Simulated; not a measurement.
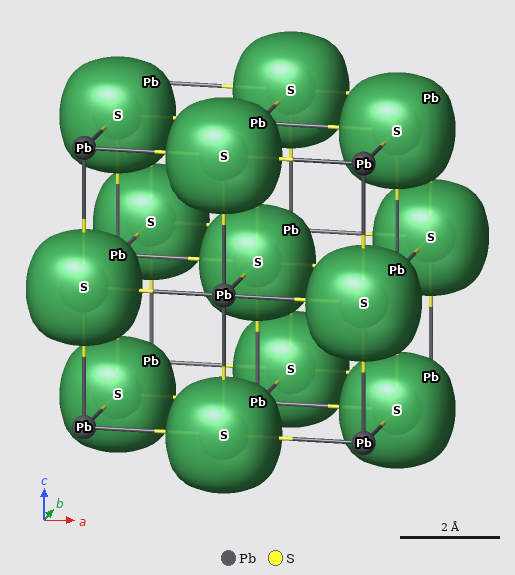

*PbS. Isosurface of the ELF at 0.65 (green), seen slightly off an axis. Core shells and regions of very low density are left out. Sticks mark near contacts.*

Space group Fm-3m; a generated structure, not necessarily the stable one.

Method: DFT LDA, scalar-relativistic, plane waves, PAW.

Core electrons are frozen (PAW), and the valence fields are smoothed inside the atomic spheres.

Where are the electrons localised?

Answer. The ELF exceeds this value in four regions wrapped around S (the valence shell of each), counted in one cell of 8 atoms. Regions shared between cells count once. Profiles from the grid: Pb–S (2.92 Å): the ELF peaks at about 0.85 in the valence shell of S, 0.8 Å from its nucleus, and drops to about 0.25 between the two atoms.

Cost: the LDA cell relaxation behind this (2 atoms in its input) took 3.1 s (wall time) on 8 threads of Intel Xeon Platinum 8259CL (Skylake/Cascade Lake), with a peak memory of 0.46 GiB. The host was shared, and the program was a development build.
